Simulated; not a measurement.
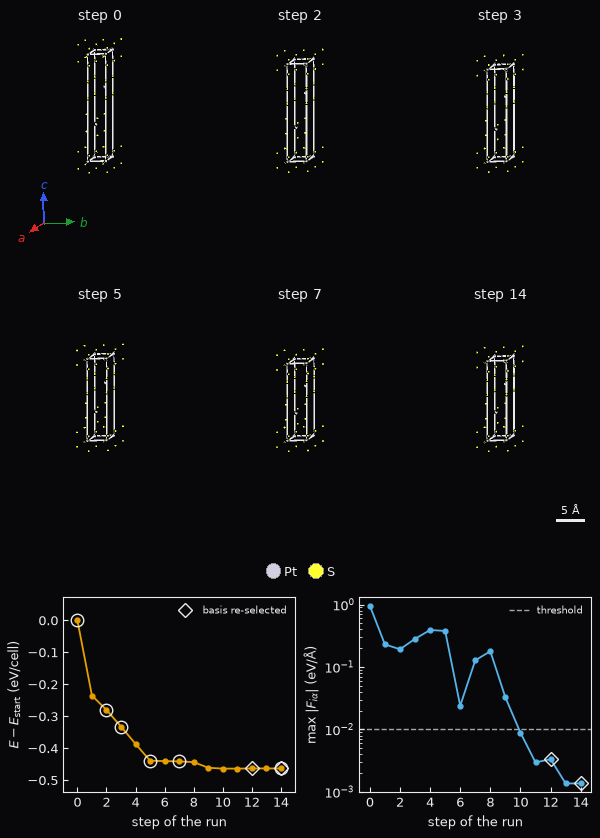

Frames of a relaxation of crystalline PtS₂ (built on the MoS2-160 type type), marked on the history of the run. The picture is a ball-and-stick view of the conventional cell (3 times the calculation's cell), seen slightly off an axis. Lengths and directions refer to the drawn axes.

Theory: DFT, PBEsol, plane waves, PAW. Set-up: plane-wave cutoff 420 eV; k-point mesh 8 × 8 × 8; occupations fermi dirac; smearing width 0.03 eV; no spin polarisation; cell and atoms relaxed; force threshold 0.01 eV/Å; at most 120 steps.

What happens along the run?

After 12 accepted moves (14 points after the start) the energy has fallen by 0.463 eV per cell of the calculation. Largest force component: 0.96 eV/Å at the start, 0.0014 eV/Å at the end. Pressure: −2.89 GPa at the start and 0.01 GPa at the end. The SCF was repeated twice at an unchanged geometry on a basis and grid sized afresh for the cell, which shifted the energy by 0.6 meV per cell of the calculation at most. The atom that moves furthest relative to the cell is an S atom (0.23 Å along −c). By element the largest moves are S 0.23 Å, Pt 0.03 Å. The drawn cell changes as follows: a = b 3.259 → 3.461 Å (+6.2 %), c 19.905 → 14.806 Å (−25.6 %); the volume changes by −16.1 %. Some distances before and after: S–S 3.936 → 2.932 Å, S–S 3.177 → 2.790 Å, Pt–S 2.463 → 2.409 Å. Among the angles between lasting bonds that change: S–Pt–S 80.3° → 69.8°, S–Pt–S 82.9° → 91.8°, Pt–S–Pt 82.9° → 91.8°. The space group stays R3m (No. 160). Cost: 2 min on 2 threads of Intel(R) Xeon(R) Processor @ 2.50GHz (Skylake/Cascade Lake), with other jobs on the host, peak memory 0.42 GiB. Energy changes below include the shifts from bases selected anew. From step 0 to 2: S atoms move most (0.08 Å), volume +1.6 %, energy −0.280 eV per cell of the calculation. From step 2 to 3: S atoms move most (0.06 Å), volume −4.6 %, energy −52.0 meV per cell of the calculation. From step 3 to 5: an S atom moves most (0.15 Å), volume −10.3 %, energy −0.107 eV per cell of the calculation. From step 5 to 7: an S atom moves most (0.12 Å), volume −6.1 %, energy −2.1 meV per cell of the calculation. From step 7 to 14: an S atom moves most (0.04 Å), volume +2.9 %, energy −22.0 meV per cell of the calculation.

```json
{"step": "0", "E − E(0), meV/atom": "0.00", "largest force component, eV/Å": "0.9626", "pressure, GPa": "-2.89", "volume, Å³/atom": "20.348", "note": ""}
{"step": "1", "E − E(0), meV/atom": "-78.34", "largest force component, eV/Å": "0.2303", "pressure, GPa": "-1.60", "volume, Å³/atom": "21.490", "note": ""}
{"step": "2", "E − E(0), meV/atom": "-93.35", "largest force component, eV/Å": "0.1925", "pressure, GPa": "0.12", "volume, Å³/atom": "20.664", "note": ""}
{"step": "3", "E − E(0), meV/atom": "-110.68", "largest force component, eV/Å": "0.2827", "pressure, GPa": "0.22", "volume, Å³/atom": "19.704", "note": ""}
{"step": "4", "E − E(0), meV/atom": "-128.72", "largest force component, eV/Å": "0.3918", "pressure, GPa": "0.86", "volume, Å³/atom": "18.689", "note": ""}
{"step": "5", "E − E(0), meV/atom": "-146.28", "largest force component, eV/Å": "0.3785", "pressure, GPa": "1.15", "volume, Å³/atom": "17.667", "note": ""}
{"step": "6", "E − E(0), meV/atom": "-146.65", "largest force component, eV/Å": "0.0239", "pressure, GPa": "-2.73", "volume, Å³/atom": "17.865", "note": ""}
{"step": "7", "E − E(0), meV/atom": "-146.98", "largest force component, eV/Å": "0.1282", "pressure, GPa": "1.97", "volume, Å³/atom": "16.584", "note": ""}
{"step": "8", "E − E(0), meV/atom": "-147.69", "largest force component, eV/Å": "0.1788", "pressure, GPa": "0.08", "volume, Å³/atom": "17.092", "note": ""}
{"step": "9", "E − E(0), meV/atom": "-153.59", "largest force component, eV/Å": "0.0326", "pressure, GPa": "-0.88", "volume, Å³/atom": "17.346", "note": ""}
{"step": "10", "E − E(0), meV/atom": "-154.48", "largest force component, eV/Å": "0.0089", "pressure, GPa": "-0.14", "volume, Å³/atom": "17.091", "note": ""}
{"step": "11", "E − E(0), meV/atom": "-154.50", "largest force component, eV/Å": "0.0030", "pressure, GPa": "0.01", "volume, Å³/atom": "17.063", "note": ""}
{"step": "12", "E − E(0), meV/atom": "-154.30", "largest force component, eV/Å": "0.0033", "pressure, GPa": "0.03", "volume, Å³/atom": "17.063", "note": "same geometry, new basis"}
{"step": "13", "E − E(0), meV/atom": "-154.30", "largest force component, eV/Å": "0.0014", "pressure, GPa": "0.01", "volume, Å³/atom": "17.062", "note": ""}
{"step": "14", "E − E(0), meV/atom": "-154.30", "largest force component, eV/Å": "0.0014", "pressure, GPa": "0.01", "volume, Å³/atom": "17.062", "note": "same geometry, new basis"}
```
